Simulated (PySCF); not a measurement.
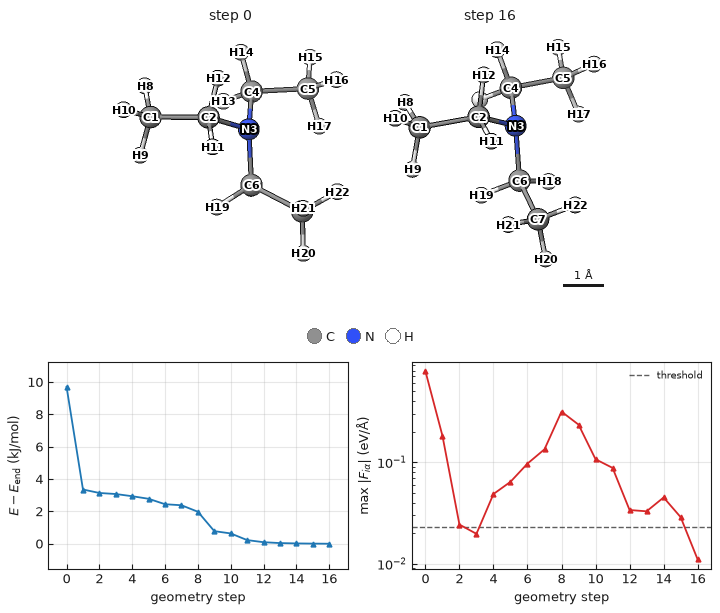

First and last geometry of a relaxation of C₆H₁₅N, with the history of the run. The picture is a ball-and-stick view, seen from a free direction.

The start comes from GFN2-xTB.

Theory: PySCF, PBE0-D3(BJ)/def2-SVP geometry optimisation, gas phase. 

**Did the run converge, and what did it change?**

It converged. The atom that moves furthest after the best rigid fit is H21 (1.41 Å). Largest moves by element: H 1.41 Å, C 0.71 Å, N 0.25 Å. Some distances before and after: C6–H19 1.096 → 1.115 Å, C1–H10 1.087 → 1.101 Å, C4–H13 1.105 → 1.114 Å, C1–C2 1.535 → 1.528 Å. Bond angles that change, for instance: N3–C6–C7 110.9° → 113.8°, N3–C6–H18 110.2° → 107.4°, C6–C7–H21 110.1° → 112.5°. Among other motions, groups turn about N3–C6 by about 50°. Over 16 geometry steps the energy falls by 9.71 kJ/mol. Largest force component: 0.79 eV/Å at the start, 0.011 eV/Å at the end. The forces were under the threshold at step 3 (counted from 0), but the run went on from there.

Timing: the PBE0-D3(BJ)/def2-SVP geometry optimisation behind this (22 atoms in its input) needed 3.5 min of wall time on one thread (processor not recorded).
